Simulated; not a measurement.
## Electronic structure of WSe₂ in real space

```cif
data_structure
_symmetry_space_group_name_H-M 'P 1'
_symmetry_Int_Tables_number 1
_cell_length_a 3.2833
_cell_length_b 3.2833
_cell_length_c 19.2284
_cell_angle_alpha 90.000
_cell_angle_beta 90.000
_cell_angle_gamma 120.000
_cell_volume 179.51
loop_
_atom_site_label
_atom_site_type_symbol
_atom_site_fract_x
_atom_site_fract_y
_atom_site_fract_z
_atom_site_occupancy
W1 W 0.00000 0.00000 0.99997 1
W2 W 0.66667 0.33333 0.33330 1
W3 W 0.33333 0.66667 0.66663 1
Se1 Se 0.33333 0.66667 0.08754 1
Se2 Se 0.00000 0.00000 0.42087 1
Se3 Se 0.66667 0.33333 0.75420 1
Se4 Se 0.00000 0.00000 0.24583 1
Se5 Se 0.66667 0.33333 0.57916 1
Se6 Se 0.33333 0.66667 0.91250 1
```

Space group R3m; started from the 3R (MoS2) bulk prototype, which need not be the ambient phase.

Theory: DFT, PBE-D4, plane waves, PAW.

The density is the valence pseudo-density of a PAW calculation; it isn't the true density close to the nuclei.

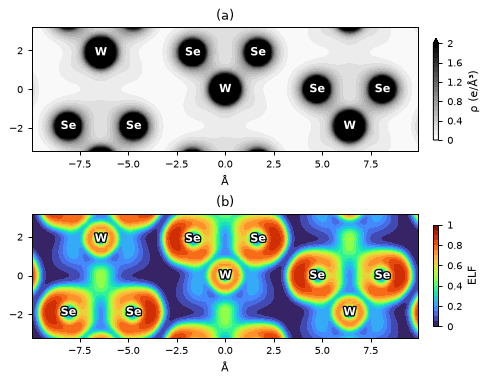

Figure 1. (a) valence electron density; (b) ELF on the (110) plane of the conventional cell.

### Read the bonding off the picture.

- The section cuts through W and Se sites.
- W–Se (2.53 Å): the density is about 0.55 e/Å³ at the midpoint; the ELF is about 0.55 at the midpoint.
- Between the atoms the lowest density in this plane is 0.02 e/Å³.
- The features right at W lie inside the PAW spheres, where the map follows smoothed inner orbitals and isn't to be read closely.

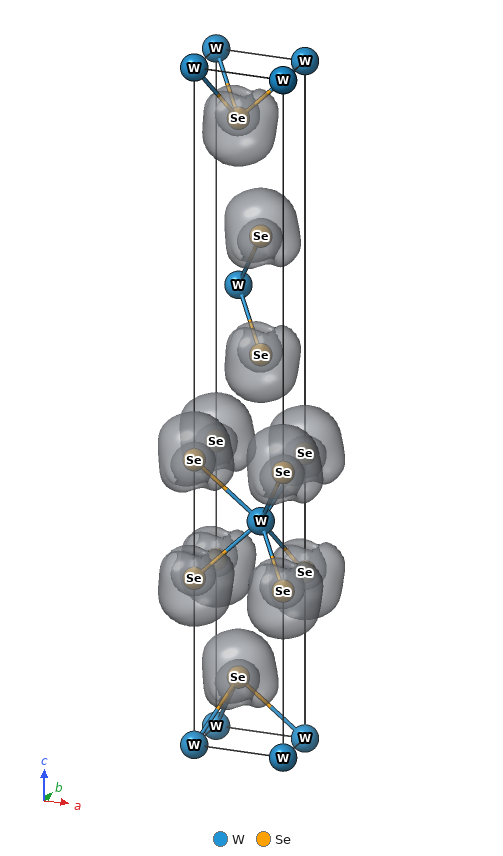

Figure 2. Isosurface of the ELF at 0.7 (grey), seen slightly off an axis. Only the valence region is drawn (cores and ρ < 0.01 e/Å³ removed). Sticks mark near contacts.

### What do the ELF domains correspond to?

At this value the surface marks out six regions wrapped around Se (the valence shell of each), counted in one cell of 9 atoms. Regions shared between cells count once.

### Metal or insulator at this level of theory?

It is gapped, with a Kohn–Sham gap of 1.1 eV on the k-point mesh (the band edges may lie off the mesh, which would make the gap smaller).

Run time: the PBE-D4 relaxation behind this (3 atoms in its input) took 37 s (wall time) on 2 threads of Arm Neoverse V1, with a peak memory of 0.44 GiB. Launch command: `dft run input.yaml --threads 2 --pin off --max-ram 2211MiB --backend cpu --events-out ev --progress --plain --runs-dir out`. The host was shared, and the program was a development build.
